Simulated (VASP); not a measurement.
ThP

```yaml
crystal:
  lattice:
    - [3.60452, 0.00000, 0.00000]
    - [0.00000, 3.60452, 0.00000]
    - [0.00000, 0.00000, 3.60452]
  atoms:
    - { symbol: Th, position: [0.00000, 0.00000, 0.00000] }
    - { symbol: P, position: [0.50000, 0.50000, 0.50000] }
```

Space group Pm-3m; a generated structure, not necessarily the stable one; built by placing these elements on a known structure type; changed on purpose from its base cell (volume × 1.040); computed pressure about −4 GPa in this cell.

Method: Kohn-Sham DFT of a periodic cell, r2SCAN, VASP PAW PBE potentials, recommended in VASP 6.6.1.

Core electrons are frozen (PAW), and the valence fields are smoothed inside the atomic spheres.

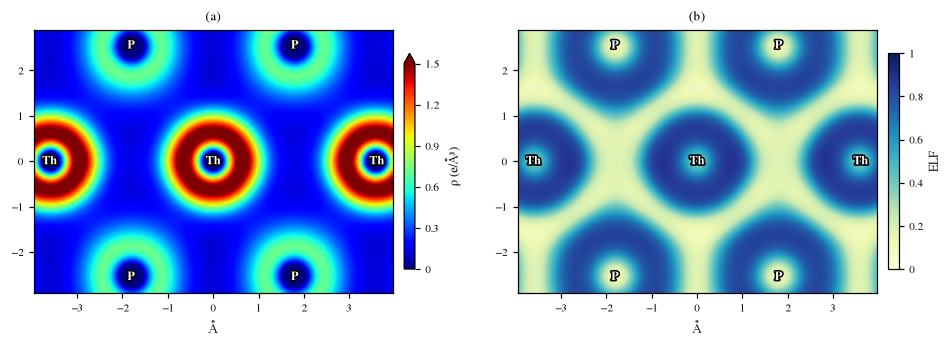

Figure 1. (a) valence pseudo-density; (b) electron localisation function on the (11̄0) plane of the conventional cell.

**Interpret the plot.**

The section cuts through Th and P sites. Th–P (3.12 Å): the density is about 0.22 e/Å³ at the midpoint; the ELF peaks at about 0.85 in the valence shell of P, 0.9 Å from its nucleus, and drops to about 0.20 between the two atoms. Between the atoms the lowest density in this plane is 0.11 e/Å³. The features right at Th lie inside the PAW spheres, where the map follows smoothed inner orbitals and isn't to be read closely.

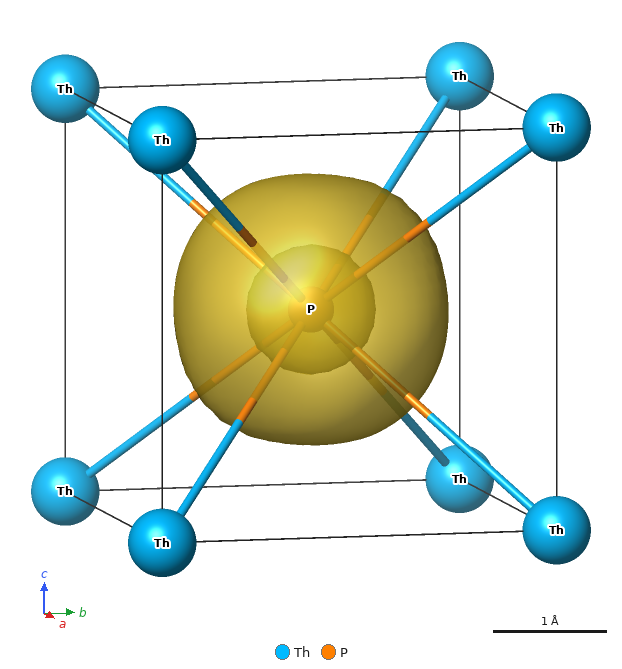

Figure 2. Isosurface of the electron localisation function at 0.7 (yellow), seen slightly off an axis. Core shells and regions of very low density are left out. Sticks mark near contacts.

**What do the ELF domains correspond to?**

The ELF exceeds this value in one region wrapped around P (its valence shell), counted in one cell of 2 atoms. Any copies at cell faces, edges or corners count once.

Timing: the r2SCAN single point behind this (2 atoms in its input) needed 2.3 min of wall time on one MPI rank of Intel Xeon Platinum 8488C (Sapphire Rapids). The command was `mpirun -np 1 vasp_std > vasp.out`. The host was shared with other jobs, which can slow a run.
